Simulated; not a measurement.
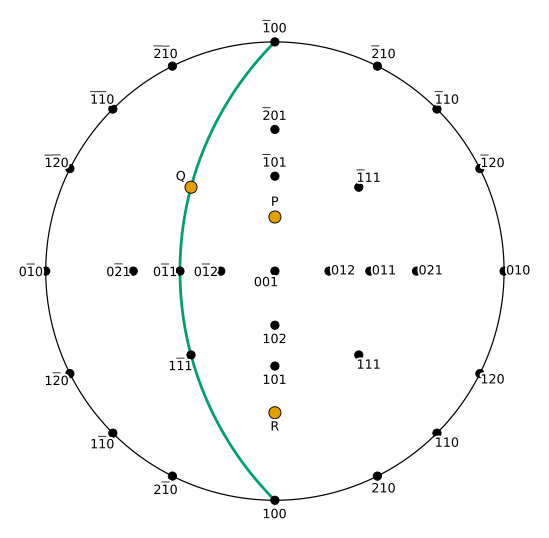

Stereographic projection of plane normals (upper hemisphere) centred on (0 0 1). Crystal: W, the end point of a relaxation with DFT, PBE, PAW with the program's default frozen-core files, scalar-relativistic; the starting structure was generated, so it need not be a known form of this composition. The drawing is computed from the coordinates (standard cell, symmetry found to 0.002 Å).

a = 4.036 Å, b = 4.036 Å, c = 4.036 Å, α = 90.00°, β = 90.00°, γ = 90.00°.

### Index the poles marked P, Q, R.

P is (−1 0 2), 26.6° from the centre; Q is (−1 −1 1), 54.7° from the centre; R is (2 0 1), 63.4° from the centre.

### Which zone does the coloured great circle trace?

The zone [0 1 1]: its poles satisfy k + l = 0.

### What is the angle between the normals of (−2 −1 0) and (1 0 1), and what are their d_hkl = 1/|g|?

129.2°; d = 1.805 Å and 2.854 Å.

Cost: the run behind this took 6.5 s of wall time on one thread (processor not recorded). The program was a development build.
